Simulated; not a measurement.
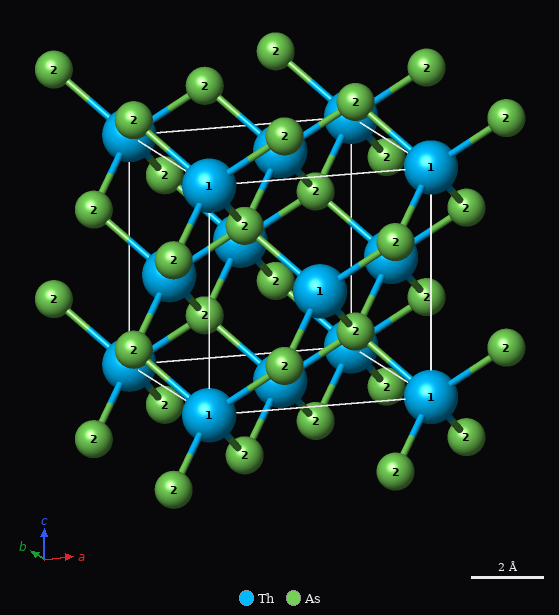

This is a crystal of ThAs (built on the zincblende type). A ball-and-stick model of the conventional cell (4 times the calculation's cell), seen slightly off an axis. Lengths and directions refer to the drawn axes.

Method: DFT PBEsol, scalar-relativistic, plane waves, PAW. (plane-wave cutoff 420 eV; k-point mesh 8 × 8 × 8; occupations gaussian; smearing width 0.05 eV; no spin polarisation)

The variant: The cell is strained by +0.5 % along [1 0 −1], −0.5 % along [1 0 1], none along the third axis (volume −0.1 %), the atoms keeping their fractional coordinates. No relaxation follows.

Input
```yaml
crystal:
  lattice:
    - [-0.0163790679, 3.2758135768, 3.2758135768]
    - [3.2758135768, -0.0163790679, 3.2758135768]
    - [3.2594345089, 3.2594345089, 0.0]
  atoms:
    - { symbol: Th, position: [0.0, 0.0, 0.0] }
    - { symbol: As, position: [0.25, 0.25, 0.25] }
basis:
  ecutwfc: 420
  ecutrho_ratio: 4
kpoints:
  mp_grid: { grid: [8, 8, 8] }
hamiltonian:
  xc: pbesol
scf:
  occupations: { method: gaussian, width: 0.05 }
output:
  forces: true
  stress: true
  eigenvalues: true
```

Command:
```bash
dft run input.yaml --threads 4 --pin off --max-ram 4096MiB --backend cpu --events-out ev --progress --plain --runs-dir out
```

What does the calculation give for the changed structure?

The energy changes by less than 1 meV per atom. Pressure: −0.1 GPa before, 0.0 GPa after. The principal stresses (compression positive) are 0.5 GPa along [1 0 1], −0.5 GPa along [1 0 −1], none along the third axis. The largest forces, 0.12 eV/Å, act on Th1 and As2; on Th1 it points along +b. Both are metals. Among the bonded contacts that change: As–Th 2.838 → 2.827 to 2.846 Å. The space group (tolerance 0.01 Å) goes from F-43m (No. 216) to Imm2 (No. 44).

Cost: of two timed runs behind this (PBEsol single point; inputs of 2 atoms), the shorter needed 1.2 s of wall time and the longer 3.5 s, on 4 threads of Arm Neoverse V1. The hosts were shared with other jobs. The program was a development build.
